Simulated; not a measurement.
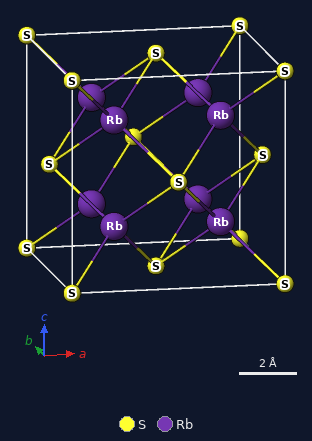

Normal modes of a crystal of Rb$_{2}$S (a generated structure) at a fixed volume, space group Fm-3m (No. 225), at the zone centre. A ball-and-stick model of the conventional cell (4 times the calculation's cell), seen slightly off an axis. Lengths and directions refer to the drawn axes.

Computed with DFT PBEsol, scalar-relativistic, plane waves, PAW. Settings: plane-wave cutoff 420 eV; k-point mesh 6 × 6 × 6; occupations fixed; no spin polarisation.

Frequencies are those without the non-analytic (LO–TO) term.

### Give the spectrum at this point.

The calculation's cell holds 3 atoms, so there are 6 optical modes, in 2 levels. The optical modes span T₂g + T₁u. No level is unstable.

```tsv
level	symmetry	frequency (cm⁻¹)	activity
1	T₂g	82	Raman-active
2	T₁u	145	infrared-active
```

The modes drawn as arrows (one member of each degenerate set):

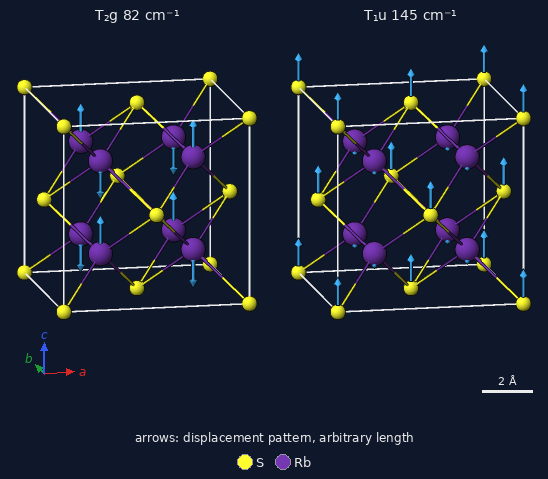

The PBEsol phonon run behind this took 38 s on one thread (processor not recorded). Launch command: `dft run input.yaml --threads 1 --pin off --max-ram 1228MiB --backend cpu --events-out ev --progress --plain --runs-dir out`. The program was a development build.
